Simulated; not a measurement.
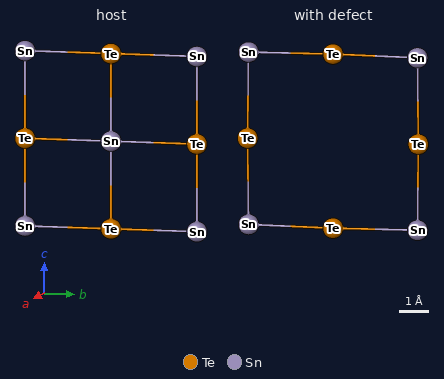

Left: perfect SnTe. Right: the same region with one point defect, after relaxing the atoms in a supercell of 64 sites. Style: ball-and-stick. Shown: the atoms within 6.0 Å of one point, in a slice 3.4 Å thick across the line of sight, slightly off an axis.

The calculation used DFT, PBEsol, PAW, plane waves. (plane-wave cutoff 420 eV; k-point mesh 1 × 1 × 1; mesh shifted by (0.25, 0.25, 0.25); no spin polarisation) Fermi-Dirac smearing of 0.01 eV. A uniform background neutralises the charged cell. The axes drawn are those of the host's conventional cell.

What kind of defect was made?

A tin atom is taken out (a vacancy).

The charge state of the cell is −2.

How does the lattice respond?

Around the empty Sn site the host had 6 Te at 3.14 Å; after relaxation the nearest atoms are 6 Te at 3.11 to 3.12 Å. Of the host's atoms, a tin atom moves furthest from its site, by 0.09 Å.

Limits of the set-up: the cell is charged, on a uniform background, and energies carry no finite-size correction.

Time and hardware: the run behind this (63 atoms in its input, 3 SCF iterations) needed 4.7 s on one NVIDIA GB200 GPU, with 8 threads of Arm Neoverse V2. The machine was shared, and the program was a development build.
